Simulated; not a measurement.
# MoSe2: single-point calculation

- system: MoSe2 (P-3m1, 3 atoms in the cell)
- method: DFT, PBE, plane waves, PAW, no spin polarisation

The structure was built on a prototype by a generator. The geometry comes from this level: r2scan-rvv10. It belongs to a series of runs on one base structure; here: drawn settings. Figures and captions count atoms from 1; the log counts them from 0 in places.

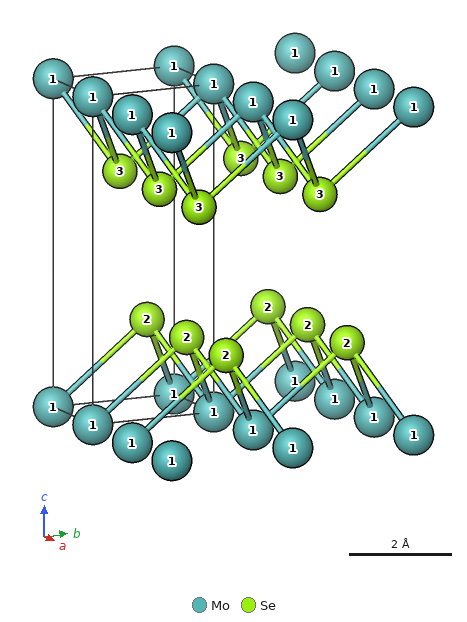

*The structure (ball-and-stick view of the cell of the calculation, repeated 3 × 2 × 1, seen slightly off an axis; atoms are numbered from 1 in the order of the input). An atom can appear more than once, as a periodic image.*

Near neighbours in the periodic cell (some may lie outside the picture): Mo has 6 Se at 2.54 Å; Se has 3 Mo at 2.54 Å.

Input file
```yaml
crystal:
  lattice:
    - [3.3028517917, 0.0, 0.0]
    - [-1.6514258959, 2.8603535566, 0.0]
    - [0.0, 0.0, 6.5200580396]
  atoms:
    - { symbol: Mo, position: [0.0, 0.0, 0.0] }
    - { symbol: Se, position: [0.3333333333, 0.6666666667, 0.2584225786] }
    - { symbol: Se, position: [0.6666666667, 0.3333333333, 0.7415774214] }
kpoints:
  mp_grid: { grid: [6, 6, 2] }
hamiltonian:
  xc: pbe
scf:
  occupations: { method: fermi_dirac, width: 0.02 }
output:
  optics:
    e_range: [2, 10]
    de: 0.2
    sigma: 0.25
    scissors: 0
    scheme: gaussian
    drude_damping: 0.05
    bands: { spectra_wanted_up_to: 10 }
    kdotp_interpolation: "off"
```

Run as:
```bash
dft run input.yaml --threads 4 --pin off --max-ram 3686MiB --backend cpu --events-out ev --progress --plain --runs-dir out
```

What the program printed
```
Engine: dft, aarch64-unknown-linux-gnu
Pseudopotentials: kind: paw
Pseudopotential: Mo, paw, valence charge 14, recommended cutoff 420 eV (normal), Mo.paw
Pseudopotential: Se, paw, valence charge 16, recommended cutoff 420 eV (normal), Se.paw
Functional definition: PBE
  parameter kappa = 0.804
  parameter beta = 0.06672455060314922
  exchange = pbe_x(kappa = kappa, mu = beta*pi^2/3)
  correlation = pbe_c(beta = beta)
Crystal: 3 atoms, lattice volume = 61.597 Å³
Basis set: ecut = 420 eV, 1245 PW (Γ)
Bands: 28, of which v1, the nominal top of the filled ones, is band 23 counted from 1 (22 counted from 0)
Symmetry: 12 space group operations
Space group: P-3m1 (ITA 164), of the structure as read, at distance tolerance 3.9e-5 Å
k-points: 14 of 72
Non-local potential: Mo, projectors of the file, l = 0: 3, l = 1: 2, l = 2: 2, l = 3: 1
Non-local potential: Se, projectors of the file, l = 0: 2, l = 1: 2, l = 2: 3, l = 3: 1
PAW form: soft (Blöchl's): semilocal exchange-correlation on the pseudo side does not see the compensation charge
PAW one-centre angular grid: Mo, 590 points (default); XC on 64 Gauss nodes
PAW one-centre angular grid: Se, 590 points (default); XC on 64 Gauss nodes
Initial density: superposition of atomic densities (neutral atoms: chi_scale 0, normalization atom), corrected by the library's trained network
Initial wavefunctions: pseudopotential atomic-orbital guess
Functional: x = pbe(κ = 0.804, μ = 0.2195149727645171), c = pbe(β = 0.06672455060314922)
SCF iter   1: F=—  HF=-15895.503073 eV  |F-HF|=—  |Δ(HF+E_count)|=         —  Δρ=3.97e-3  dr2=1.07e-2  ethr=1.77e-3  ⟨swp⟩=6.1  Hψ=1536  notcnv=0
preconditioner: auto → LDOS  [insulator: Δε(μ)=0.104 eV  Ē_g=8.439 eV  σ=0.020 eV  W_gap=0.64  n_scr=22 (ndim 8)  ℏωp=20.1 eV  f_vac=0.040  D(μ)=2.02/eV (n_scr^D=22)  ε∞_Penn≈6.7  β→1.0]
SCF iter   2: F=—  HF=-15895.504159 eV  |F-HF|=—  |Δ(HF+E_count)|=   1.09e-3  Δρ=8.65e-4  dr2=5.17e-4  ethr=2.33e-5  ⟨swp⟩=2.1  Hψ=676  notcnv=0  defer=7
SCF iter   3: F=—  HF=-15895.504157 eV  |F-HF|=—  |Δ(HF+E_count)|=   1.97e-6  Δρ=4.81e-4  dr2=1.86e-4  ethr=1.12e-6  ⟨swp⟩=2.0  Hψ=646  notcnv=0  defer=7
SCF iter   4: F=—  HF=-15895.504095 eV  |F-HF|=—  |Δ(HF+E_count)|=   6.19e-5  Δρ=1.02e-4  dr2=9.00e-6  ethr=4.04e-7  ⟨swp⟩=2.0  Hψ=556  notcnv=0  defer=7
SCF iter   5: F=—  HF=-15895.504096 eV  |F-HF|=—  |Δ(HF+E_count)|=   3.16e-7  Δρ=2.47e-5  dr2=3.65e-7  ethr=1.96e-8  ⟨swp⟩=2.1  Hψ=466  notcnv=0  defer=7
SCF iter   6: F=—  HF=-15895.504092 eV  |F-HF|=—  |Δ(HF+E_count)|=   3.42e-6  Δρ=5.52e-6  dr2=3.99e-8  ethr=7.93e-10  ⟨swp⟩=2.9  Hψ=704  notcnv=0  defer=7
SCF iter   7: F=—  HF=-15895.504092 eV  |F-HF|=—  |Δ(HF+E_count)|=   7.91e-9  Δρ=1.76e-6  dr2=3.06e-9  ethr=8.68e-11  ⟨swp⟩=2.0  Hψ=471  notcnv=0  defer=7
SCF iter   8: F=—  HF=-15895.504092 eV  |F-HF|=—  |Δ(HF+E_count)|=   1.84e-9  Δρ=3.05e-7  dr2=9.63e-11  ethr=6.65e-12  ⟨swp⟩=2.0  Hψ=495  notcnv=0  defer=7
SCF iter   9: F=-15895.504092 eV  HF=-15895.504092 eV  |F-HF|=3.64e-12  |Δ(HF+E_count)|=  7.09e-11  Δρ=5.19e-8  dr2=2.60e-12  ethr=1.00e-12  ⟨swp⟩=5.1  Hψ=1150  notcnv=0
SCF 1 converged in 9 iterations: F = -15895.504092 eV  dr2 = 2.60e-12
  greatest PAW one-centre occupation: 1.000 electrons in one spin orbital (limit 2), on the Se atom at site 2 (counted from 0), in its partial waves of l = 2
NSCF: frozen V_eff on 14 k-points
SCF converged after 9 iterations
Free energy (F): -15895.504092 eV
Harris-Foulkes:  -15895.504092 eV  (|F-HF|=3.64e-12)
Internal energy: -15895.501607 eV  (E = F + TS)
E sigma→0 (E₀):  -15895.502850 eV
Entropy (-TS):   -0.002485 eV (-0.828 meV/atom)
Fermi energy:    12.539521 eV
--- Per-component energies (eV) ---
  E_band       = -826.625629
  E_kinetic    = 678.874623
  E_local      = -5923.540500  (includes V_loc(G=0)·N_el)
  E_nonlocal   = -1047.306744
  E_hartree    = 2799.220981
  E_xc         = -392.391741
  E_vxc        = -426.071886  (∫ρ·V_xc dr)
  E_paw        = -7024.449224  (= ΣΔE_a)
  E_vpaw       = 292.977919  (= ΣTr[D̂ρ^β])
  E_aug_tail   = -0.001126  (compensation charges beyond the density's cutoff)
  E_ewald      = -4985.907876
  E_smearing   = -0.002485  (= −TS)
  E_closure    = -0.000000  (closes the sum)
  Σ components = -15895.504092   (vs F -15895.504092, Δ=0.00e0)
--- Band table (eV; the first three rows and the last of 14) ---
  k-point 0: bands = ["-49.0733", "-35.6542", "-35.6542", "-35.6540", "-35.6540", "-35.6140", "-35.6140", "-35.6139", "-35.6139", "-35.5967", "-35.5962", "-23.1579", "-23.0810", "-23.0810", "-2.5636", "-1.3331", "5.8408", "9.2801", "9.2801", "10.9975", "11.0261", "11.7226", "11.7226", "12.9755", "12.9755", "15.7099", "15.7099", "17.9937"]
  k-point 1: bands = ["-49.0733", "-35.6542", "-35.6542", "-35.6539", "-35.6539", "-35.6141", "-35.6141", "-35.6138", "-35.6138", "-35.5965", "-35.5965", "-23.1579", "-23.0810", "-23.0810", "-2.2741", "-1.7442", "6.9260", "8.5953", "9.2979", "9.2979", "11.7166", "11.7166", "12.1332", "12.8429", "12.8429", "15.9493", "15.9493", "18.7665"]
  k-point 2: bands = ["-49.0677", "-35.6541", "-35.6540", "-35.6532", "-35.6529", "-35.6146", "-35.6144", "-35.6139", "-35.6138", "-35.5962", "-35.5957", "-23.1463", "-23.1426", "-23.0957", "-2.1776", "-1.1737", "6.3584", "8.4154", "9.4307", "9.9136", "11.0693", "11.0908", "11.2769", "12.6395", "13.3505", "15.0306", "15.6254", "19.1920"]
  k-point 13: bands = ["-49.0479", "-35.6523", "-35.6515", "-35.6515", "-35.6513", "-35.6155", "-35.6153", "-35.6153", "-35.6138", "-35.5942", "-35.5942", "-23.2559", "-23.2559", "-23.0950", "-0.3973", "-0.3973", "7.1928", "7.1928", "7.3953", "8.5201", "8.8609", "8.8609", "12.6208", "12.6208", "13.3046", "15.9796", "15.9796", "19.5444"]
```

Summary

| quantity | value |
| --- | --- |
| outcome | converged |
| space group (tolerance 0.01 Å) | P-3m1 (164) |
| electrons treated | 46 |
| free energy | −15895.5041 eV |
| Fermi energy | 12.540 eV |
| band gap | none (metallic) |
| hardware | 4 threads of Arm Neoverse V2, 24 GiB of memory available, shared host |
| wall time | 2.5 s (CPU time 7.5 s) |
| peak memory | 0.37 GiB |

Notes

Settings chosen away from the usual ones: drawn settings. Notes on the run: the optical spectrum is taken on partly filled bands.
